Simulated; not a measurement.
# MoSe2 (1T (CdI2) bulk type): the dielectric function from several functionals

Aim: the dielectric function of MoSe2 (1T (CdI2) bulk type) in the independent-particle picture, and how it depends on the functional. The runs, in order: optics with PBE on 6×6×4; optics with r2SCAN on 6×6×4.

Computed with an electronic-structure code (plane waves, PAW; no local fields, no excitons, unless a step's input says otherwise).

3 further runs of the same task are left out: 3 that didn't finish. Runs told in other sessions of the task aren't counted.

### Step 1. The starting structure

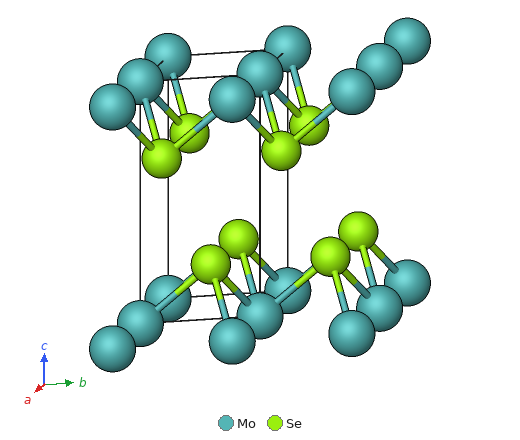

Start, viewed slightly off an axis; molybdenum teal, selenium green. 2×2×1 cells are drawn. Atoms on the faces are drawn again on the opposite ones.

Structure file:

```
Mo Se
1.0
     3.30285    0.00000    0.00000
    -1.65143    2.86035    0.00000
     0.00000    0.00000    6.52006
Mo Se
1 2
Direct
  0.00000 0.00000 0.00000
  0.33333 0.66667 0.25842
  0.66667 0.33333 0.74158
```

The cell was relaxed beforehand with r2SCAN+rVV10; those runs aren't shown. No spin polarisation is used; should the compound be magnetic, its bands and low-energy spectrum would differ.

### Step 2. Optics, PBE

input.yaml

```yaml
crystal:
  lattice:
    - [3.3028517917, 0.0, 0.0]
    - [-1.6514258959, 2.8603535566, 0.0]
    - [0.0, 0.0, 6.5200580396]
  atoms:
    - { symbol: Mo, position: [0.0, 0.0, 0.0] }
    - { symbol: Se, position: [0.3333333333, 0.6666666667, 0.2584225786] }
    - { symbol: Se, position: [0.6666666667, 0.3333333333, 0.7415774214] }
kpoints:
  mp_grid: { grid: [6, 6, 4] }
hamiltonian:
  xc: pbe
scf:
  occupations: { method: fermi_dirac, width: 0.02 }
output:
  optics:
    e_range: [0, 12]
    de: 0.05
    sigma: 0.1
    bands: { spectra_wanted_up_to: 12 }
```

On the command line:

```bash
$ dft run input.yaml --threads 4 --pin off --max-ram 3686MiB --backend cpu --events-out ev --progress --plain --runs-dir out
```

Log:

```text
Warning: RAYON_NUM_THREADS=4 ignored (pool sized by the plan → 4); use --threads N
Engine: dft, aarch64-unknown-linux-gnu
Pseudopotentials: kind: paw
Pseudopotential: Mo, paw, valence charge 14, recommended cutoff 420 eV (normal), Mo.paw
Pseudopotential: Se, paw, valence charge 16, recommended cutoff 420 eV (normal), Se.paw
Functional definition: PBE
  parameter kappa = 0.804
  parameter beta = 0.06672455060314922
  exchange = pbe_x(kappa = kappa, mu = beta*pi^2/3)
  correlation = pbe_c(beta = beta)
Crystal: 3 atoms, lattice volume = 61.597 Å³
Basis set: ecut = 420 eV, 1245 PW (Γ)
Bands: 28, of which v1, the nominal top of the filled ones, is band 23 counted from 1 (22 counted from 0)
Symmetry: 12 space group operations
Space group: P-3m1 (ITA 164), of the structure as read, at distance tolerance 3.9e-5 Å
k-points: 24 of 144
Non-local potential: Mo, projectors of the file, l = 0: 3, l = 1: 2, l = 2: 2, l = 3: 1
Non-local potential: Se, projectors of the file, l = 0: 2, l = 1: 2, l = 2: 3, l = 3: 1
PAW form: soft (Blöchl's): semilocal exchange-correlation on the pseudo side does not see the compensation charge
PAW one-centre angular grid: Mo, 590 points (default); XC on 64 Gauss nodes
PAW one-centre angular grid: Se, 590 points (default); XC on 64 Gauss nodes
Initial density: superposition of atomic densities (neutral atoms: chi_scale 0, normalization atom), corrected by the library's trained network
Initial wavefunctions: pseudopotential atomic-orbital guess
Functional: x = pbe(κ = 0.804, μ = 0.2195149727645171), c = pbe(β = 0.06672455060314922)
SCF iter   1: F=—  HF=-15895.503865 eV  |F-HF|=—  |Δ(HF+E_count)|=         —  Δρ=3.71e-3  dr2=1.11e-2  ethr=1.77e-3  ⟨swp⟩=6.2  Hψ=2672  notcnv=0
preconditioner: auto → LDOS  [insulator: Δε(μ)=0.104 eV  Ē_g=8.434 eV  σ=0.020 eV  W_gap=0.75  n_scr=22 (ndim 8)  ℏωp=20.1 eV  f_vac=0.040  D(μ)=1.23/eV (n_scr^D=2)  ε∞_Penn≈6.7  β→1.0]
SCF iter   2: F=—  HF=-15895.505041 eV  |F-HF|=—  |Δ(HF+E_count)|=   1.18e-3  Δρ=1.35e-3  dr2=2.90e-3  ethr=2.41e-5  ⟨swp⟩=2.1  Hψ=1194  notcnv=0  defer=9
SCF iter   3: F=—  HF=-15895.504609 eV  |F-HF|=—  |Δ(HF+E_count)|=   4.32e-4  Δρ=2.52e-4  dr2=1.20e-4  ethr=6.30e-6  ⟨swp⟩=2.0  Hψ=940  notcnv=0  defer=9
SCF iter   4: F=—  HF=-15895.504599 eV  |F-HF|=—  |Δ(HF+E_count)|=   9.63e-6  Δρ=7.48e-5  dr2=2.84e-6  ethr=2.60e-7  ⟨swp⟩=2.0  Hψ=859  notcnv=0  defer=9
SCF iter   5: F=—  HF=-15895.504600 eV  |F-HF|=—  |Δ(HF+E_count)|=   5.76e-8  Δρ=1.34e-5  dr2=8.29e-8  ethr=6.18e-9  ⟨swp⟩=2.0  Hψ=929  notcnv=0  defer=9
SCF iter   6: F=—  HF=-15895.504600 eV  |F-HF|=—  |Δ(HF+E_count)|=   8.89e-8  Δρ=4.04e-6  dr2=1.02e-8  ethr=1.80e-10  ⟨swp⟩=2.0  Hψ=920  notcnv=0  defer=9
SCF iter   7: F=—  HF=-15895.504600 eV  |F-HF|=—  |Δ(HF+E_count)|=   4.39e-9  Δρ=1.41e-6  dr2=1.18e-9  ethr=2.21e-11  ⟨swp⟩=2.2  Hψ=1010  notcnv=0  defer=9
SCF iter   8: F=—  HF=-15895.504600 eV  |F-HF|=—  |Δ(HF+E_count)|=  9.09e-12  Δρ=2.13e-7  dr2=2.58e-11  ethr=2.56e-12  ⟨swp⟩=2.8  Hψ=1155  notcnv=0  defer=9
SCF iter   9: F=-15895.504600 eV  HF=-15895.504600 eV  |F-HF|=1.82e-12  |Δ(HF+E_count)|=  1.46e-11  Δρ=3.22e-8  dr2=3.60e-13  ethr=1.00e-12  ⟨swp⟩=4.4  Hψ=1575  notcnv=0
SCF 1 converged in 9 iterations: F = -15895.504600 eV  dr2 = 3.60e-13
NSCF: frozen V_eff on 24 k-points
Optics k sum: 0 of 24 k-points
[...]
output.optics: what the bands over the 45 summed would add to eps1, eps2 and the energy-loss function is held between a lower and an upper bound (5 Lanczos steps). eps1, eps2 and their loss function (loss_summed_bands) are given on every row as the summed bands alone make them. Along an axis, on a row where the two bounds hold the loss function to about 1 % of the greater of itself and 0.5 % of |1/eps|, its cell (loss_completed) is given, with the completed eps1 and eps2 that it is formed of (a cell that is left empty reads nan in the table and null in the record). The two bounds hold it so along every axis on all 240 rows up to 12.000 eV. The run works to bound the rows up to 12.000 eV and no higher ones: a peak of the loss function over that energy may be left empty with no warning. To have the run work for it, set output.optics.bands.spectra_wanted_up_to to a higher energy. perfect_screening_sum, loss_f_sum_n_eff and, beside carriers, perfect_screening_limit are those of loss_summed_bands: over the bounded function the two sums would run over rows that are not all bounded, and lack what the bands left out lay past the top of the energy grid. Bounded is said of the bands left out alone, which are those that the basis at basis.ecutwfc holds: it says nothing of that cutoff, of the k-point mesh, of what the sum inside its cells errs by (eps2_relative_error), of the factors of all_electron_strengths, nor of how far the SCF is converged. The bands left out are taken at the k-points, and what their mean over the points' cells stands off that by is in neither bound: the run's estimate of it, which the test of a row counts in, is 0.06 % of |eps| at the most among the values given; where the mean stood off by over 0.5 % the points' spread read 0.1 to 3 times that
SCF converged after 9 iterations
Free energy (F): -15895.504600 eV
Harris-Foulkes:  -15895.504600 eV  (|F-HF|=1.82e-12)
Internal energy: -15895.503032 eV  (E = F + TS)
E sigma→0 (E₀):  -15895.503816 eV
Entropy (-TS):   -0.001567 eV (-0.522 meV/atom)
Fermi energy:    12.603432 eV
--- Per-component energies (eV) ---
  E_band       = -826.701170
  E_kinetic    = 678.847285
  E_local      = -5923.455397  (includes V_loc(G=0)·N_el)
  E_nonlocal   = -1047.297585
  E_hartree    = 2799.149424
  E_xc         = -392.386219
  E_vxc        = -426.064374  (∫ρ·V_xc dr)
  E_paw        = -7024.451538  (= ΣΔE_a)
  E_vpaw       = 292.971187  (= ΣTr[D̂ρ^β])
  E_aug_tail   = -0.001126  (compensation charges beyond the density's cutoff)
  E_ewald      = -4985.907876
  E_smearing   = -0.001567  (= −TS)
  E_closure    = -0.000000  (closes the sum)
  Σ components = -15895.504600   (vs F -15895.504600, Δ=0.00e0)
--- Band table (eV; the first three rows and the last of 24) ---
  k-point 0: bands = ["-49.0752", "-35.6552", "-35.6552", "-35.6549", "-35.6549", "-35.6164", "-35.6164", "-35.6162", "-35.6162", "-35.5996", "-35.5991", "-23.1605", "-23.0826", "-23.0826", "-2.5647", "-1.3340", "5.8389", "9.2787", "9.2787", "10.9953", "11.0242", "11.7212", "11.7212", "12.9752", "12.9752", "15.7094", "15.7094", "17.9923"]
  k-point 1: bands = ["-49.0752", "-35.6552", "-35.6552", "-35.6549", "-35.6549", "-35.6164", "-35.6164", "-35.6162", "-35.6162", "-35.5995", "-35.5992", "-23.1605", "-23.0826", "-23.0826", "-2.4507", "-1.5101", "6.2650", "9.2875", "9.2875", "9.6046", "11.7182", "11.7182", "11.8806", "12.9070", "12.9070", "15.8298", "15.8298", "18.5079"]
  k-point 2: bands = ["-49.0752", "-35.6552", "-35.6552", "-35.6549", "-35.6549", "-35.6164", "-35.6164", "-35.6162", "-35.6162", "-35.5994", "-35.5994", "-23.1606", "-23.0825", "-23.0825", "-2.2752", "-1.7451", "6.9239", "8.5933", "9.2965", "9.2965", "11.7152", "11.7152", "12.1313", "12.8426", "12.8426", "15.9488", "15.9488", "18.7652"]
  k-point 23: bands = ["-49.0499", "-35.6533", "-35.6525", "-35.6525", "-35.6522", "-35.6179", "-35.6176", "-35.6176", "-35.6162", "-35.5971", "-35.5971", "-23.2574", "-23.2574", "-23.0977", "-0.3987", "-0.3987", "7.1925", "7.1925", "7.3949", "8.5201", "8.8589", "8.8589", "12.6197", "12.6197", "13.3024", "15.9778", "15.9778", "19.5431"]
```

Run time: 92 s. Hardware: 4 threads of Arm Neoverse V2, shared host; peak memory 0.85 GiB.

From the head of optics.tsv:

```
# eps2_relative_error = 0.0013
# drude_weight_relative_error = 0.0092
# drude_damping_ev = 0e0
# drude_plasma_energy_squared_ev2(xx yy zz xy xz yz) = 10.153838 10.153838 4.285661 -0.000000 -0.000000 -0.000000
# drude_plasma_energy_ev(xx yy zz) = 3.186509 3.186509 2.070184
# f_sum_n_eff(xx yy zz) = 22.210846 22.210846 22.360347 of n_electrons = 46.000000
# n_bands = 45
# n_bands_set_by = photon_energy
# valid_up_to_ev = 19.711520
```

The dielectric function from optics.tsv (yy equals xx), one row in 6 (narrow peaks fall between the rows):

```csv
E (eV),ε₂ xx,ε₂ zz,ε₁ xx,ε₁ zz
0.05,38.62,4.18,-3925.50,-1685.50
0.35,30.86,6.88,-70.47,-17.20
0.65,18.45,7.38,4.84,5.43
0.95,23.61,6.79,17.45,9.63
1.25,45.15,10.74,19.00,8.73
1.55,28.75,5.01,-6.45,6.74
1.85,19.60,4.50,-3.56,8.51
2.15,15.86,4.98,-5.64,9.60
2.45,7.91,4.41,-1.90,9.63
2.75,7.22,4.23,3.34,11.01
3.05,10.90,4.82,4.62,12.18
3.35,9.92,6.02,2.78,14.55
3.65,9.92,10.16,4.74,17.95
3.95,13.29,18.54,3.38,10.08
4.25,12.52,17.56,1.44,5.60
4.55,10.27,13.08,-0.96,0.56
4.85,9.66,10.87,1.50,2.41
5.15,11.47,11.49,-0.81,2.28
5.45,8.94,10.92,-3.97,-1.08
5.75,6.22,6.69,-3.41,-0.60
6.05,5.40,5.94,-1.83,1.31
6.35,5.56,7.28,-2.04,2.74
6.65,4.48,6.80,-1.61,1.99
6.95,4.39,8.69,-0.99,3.01
7.25,4.22,8.65,-1.04,1.31
7.55,3.82,8.64,-0.99,0.36
7.85,3.05,7.74,-0.74,-0.08
8.15,2.67,7.06,0.42,0.19
8.45,3.56,8.07,1.17,0.38
8.75,4.23,8.42,0.75,-0.66
9.05,3.91,8.54,0.23,-2.51
9.35,3.73,6.11,0.70,-3.52
9.65,4.19,5.66,1.07,-2.09
9.95,5.06,5.70,0.76,-3.49
10.25,5.21,4.38,-0.03,-3.44
10.55,5.27,3.23,-0.44,-2.84
10.85,5.25,3.20,-1.22,-1.85
11.15,4.47,3.78,-2.02,-2.06
11.45,3.63,3.61,-2.02,-2.09
11.75,3.26,3.46,-2.05,-2.65
```

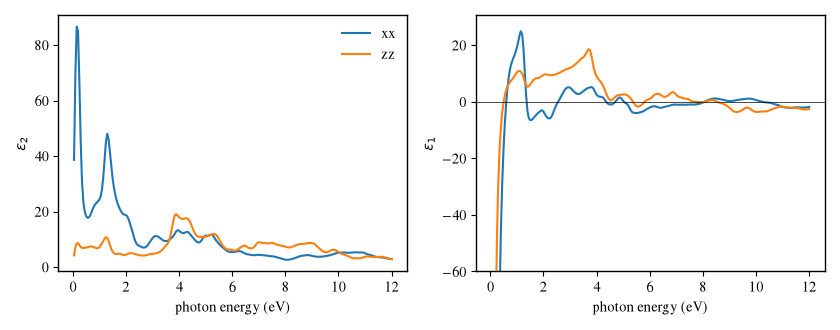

Imaginary (left) and real part (right) of the dielectric function. The free carriers drive ε₁ far below the frame at low energy.

Tallest peaks of ε₂ (mean of the periodic axes): 60.6 at 0.15 eV, 35.5 at 1.30 eV, 15.0 at 3.95 eV. The bands are partly filled, so the low end hangs on the mesh and the damping.

(Part 1 of 2 ends here.)
